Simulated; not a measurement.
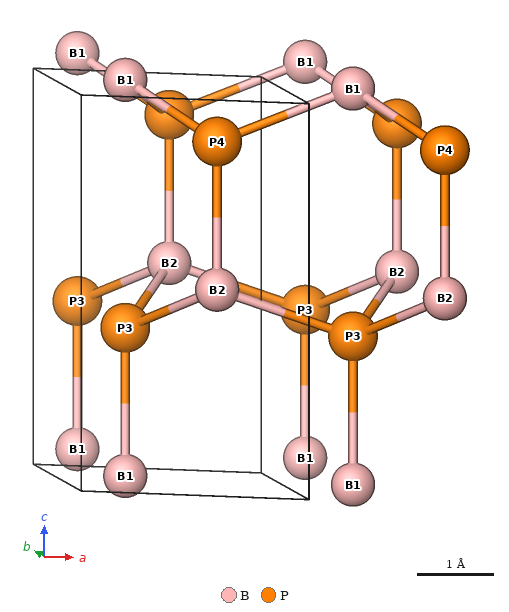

Reference structure: solid BP (built on the wurtzite type) at its r2SCAN-relaxed geometry. A ball-and-stick model of the cell of the calculation, repeated 2 × 2 × 1 with one cell outlined, seen slightly off an axis.

Level of theory: DFT, PBE, plane waves, PAW. Settings: plane-wave cutoff 420 eV; k-point mesh 12 × 12 × 6; occupations fermi dirac; smearing width 0.02 eV; no spin polarisation.

Change: The cell is strained by +2.5 % along a and none across it (volume +2.5 %). The atoms were relaxed with r2SCAN under that strain, and this is a single point on that geometry.

Input
```yaml
crystal:
  lattice:
    - [3.270583338, -1.0e-10, 0.0]
    - [-1.6352916689, 2.7633251277, 0.0]
    - [0.0, 0.0, 5.2953715182]
  atoms:
    - { symbol: B, position: [0.3326303255, 0.665260651, -3.31204e-05] }
    - { symbol: B, position: [0.6673696745, 0.334739349, 0.4999668796] }
    - { symbol: P, position: [0.3326162323, 0.6652324646, 0.3750331204] }
    - { symbol: P, position: [0.6673837677, 0.3347675354, 0.8750331204] }
kpoints:
  mp_grid: { grid: [12, 12, 6] }
  band_path:
    path:
      - [0.0, 0.0, 0.0]
      - [0.5, 0.0, 0.0]
      - [0.3333333333, 0.3333333333, 0.0]
      - [0.0, 0.0, 0.5]
      - [0.5, 0.0, 0.5]
      - [0.3333333333, 0.3333333333, 0.5]
      - [0.0, 0.5, 0.0]
    npoints: 1
hamiltonian:
  xc: pbe
scf:
  occupations: { method: fermi_dirac, width: 0.02 }
  n_extra_bands: 5
output:
  forces: true
  stress: true
  eigenvalues: true
  write_density: true
  write_potential: true
  elf: true
  volumetric_format: npy
```

Launched with:
```bash
dft run input.yaml --threads 2 --pin off --max-ram 2211MiB --backend cpu --events-out ev --progress --plain --runs-dir out
```

### Predict the response.

The energy rises by 6.4 meV per atom. The pressure goes from 1.2 to −2.6 GPa. The principal stresses (compression positive) are 0.4 GPa along c, −0.1 GPa along [1 2 0], −8.2 GPa along a. The largest forces, 0.015 eV/Å, act on B1 and B2. Near-neighbour distances before and after: B–P 1.959 → 1.965 to 1.986 Å, B–P 1.981 → 1.986 Å. The space group (tolerance 0.01 Å) goes from P6_3mc (No. 186) to Cmc2_1 (No. 36).

Drawn alike, the variant:

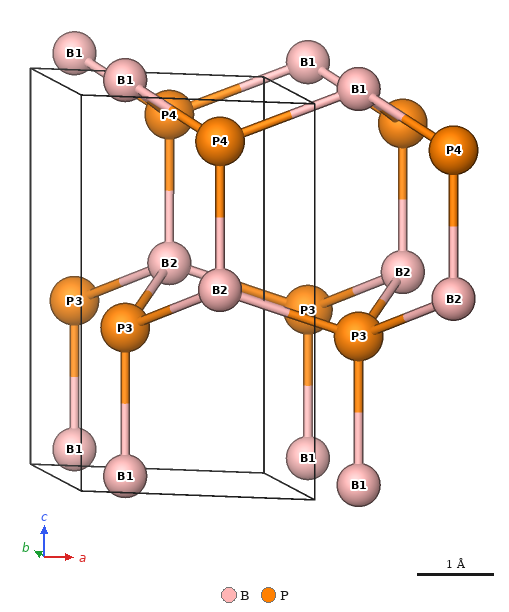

Of two timed runs behind this (PBE single point; inputs of 4 atoms), the shorter needed 9.6 s of wall time and the longer 17 s, on 2 threads (processor not recorded). The program was a development build.
